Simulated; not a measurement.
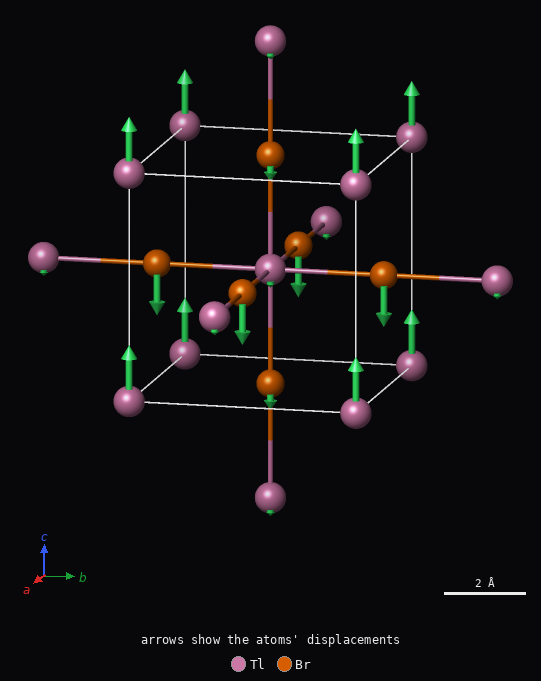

The lowest optical mode of a crystal of Tl2Br3 (a generated structure), space group Pm-3m (No. 221), at the zone centre. The green arrows give the relative displacements of the atoms. The picture is a ball-and-stick view of the cell of the calculation, seen slightly off an axis.

Computed with an electronic-structure code, DFT PBE, scalar-relativistic, plane waves, PAW. Settings: plane-wave cutoff 420 eV; k-point mesh 8 × 8 × 8; occupations fermi dirac; smearing width 0.15 eV; no spin polarisation.

The frequencies depend somewhat on the k-mesh and the smearing.

Is this crystal at a minimum with respect to the drawn distortion?

No. This is the T₁u mode (triply degenerate; one member of the set is drawn) at 1.14i THz, the lowest optical level, infrared-active by symmetry. All motion is along c; it mainly bends the Br–Tl bonds; the kinetic energy is shared as Tl 58 %, Br 42 %. In this calculation the crystal has no gap, so free carriers would screen its infrared response. The frequency is imaginary, so the structure is unstable against this distortion. Freezing in the drawn pattern lowers the space group from Pm-3m to P4mm (No. 99).

Limits of the set-up: an odd number of electrons was run without spin polarisation, which fails if the electron would localise.

Run time: the PBE phonon run behind this needed 6.2 min of wall time on one thread of Arm Neoverse V1, with a peak memory of 2 GiB. Launch command: `dft run input.yaml --threads 1 --pin off --max-ram 3072MiB --backend cpu --events-out ev --progress --plain --runs-dir out`. The host was shared with other jobs. The program was a development build.
